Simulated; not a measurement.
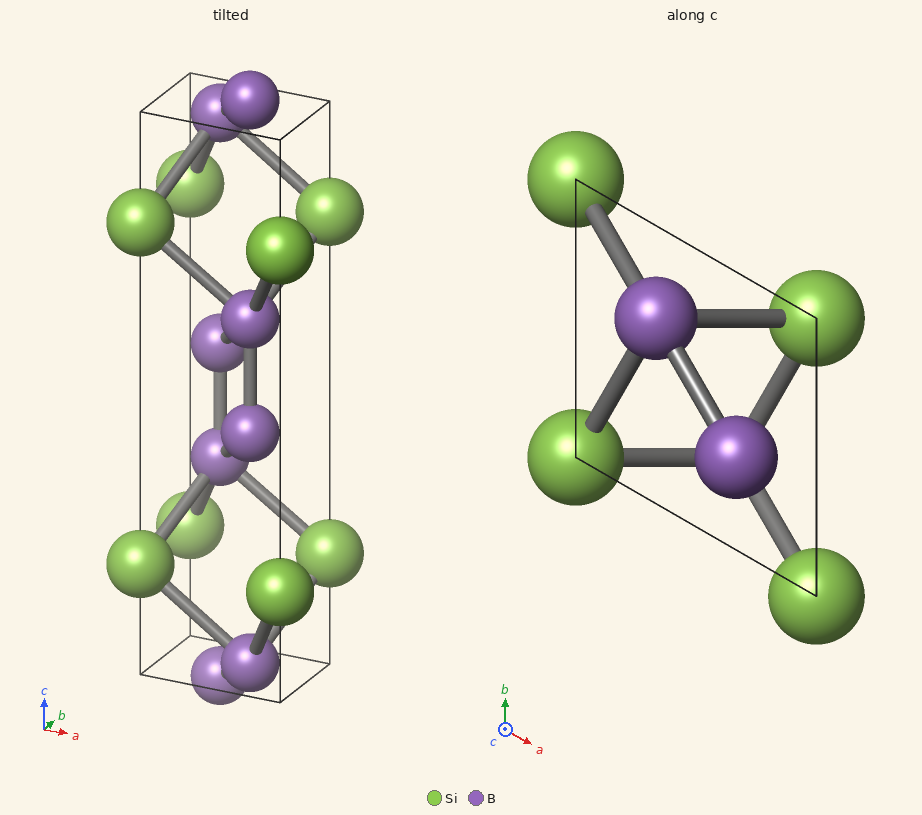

An orthographic ball-and-stick view of the structure, slightly off an axis and along the c axis. Thin lines show the conventional unit cell, with boundary atoms drawn in all their periodic places. Cell: a = 2.93 Å, b = 2.93 Å, c = 8.57 Å, α = 90.00°, β = 90.00°, γ = 120.00°.

Its origin is a structure type filled with these elements by a generator (whether the compound takes this form wasn't checked). Earlier steps of the study may have refined or changed the cell and positions. A calculation with the program used it as input.

Q: Characterise what is shown.

A: The stoichiometry is SiB$_{3}$. It belongs to space group P-3m1 (No. 164) and has a primitive hexagonal lattice. One cell contains 2 Si, 6 B, 8 atoms in all. Counting contacts within bonding distance, the coordination numbers are Si 6 and B 4 to 7 (mean 5.7).

Run with an electronic-structure code, DFT PBE, scalar-relativistic, plane waves, PAW and these settings: plane-wave cutoff 420 eV, k-grid 12×12×6, Gaussian smearing of 0.1 eV, no spin polarisation.

Q: What is the electronic character?

A: No gap: in this calculation bands cross the Fermi level.

Q: What net charge does each kind of atom have (Bader)?

A: Si +1.37 e; B -0.91 to +0.22 e.

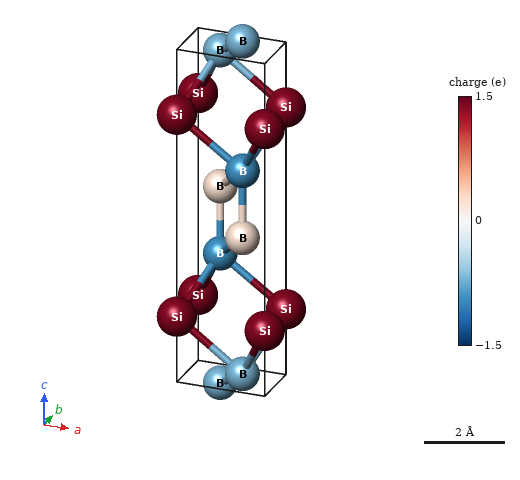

The atoms coloured by those charges. The run's cell of 8 atoms is drawn.

Q: Does the calculation find this structure at rest?

A: Yes. All forces vanish to within 0.01 eV/Å. The pressure is 0.0 GPa, close to zero.

Cost: the PBE single point behind this (8 atoms in its input) took 2 min of wall time on one thread of Arm Neoverse V1, with a peak memory of 0.47 GiB. Launch command: `dft run input.yaml --threads 1 --pin off --max-ram 2560MiB --backend cpu --events-out ev --progress --plain --runs-dir out`. The host was shared with other jobs. The program was a development build.
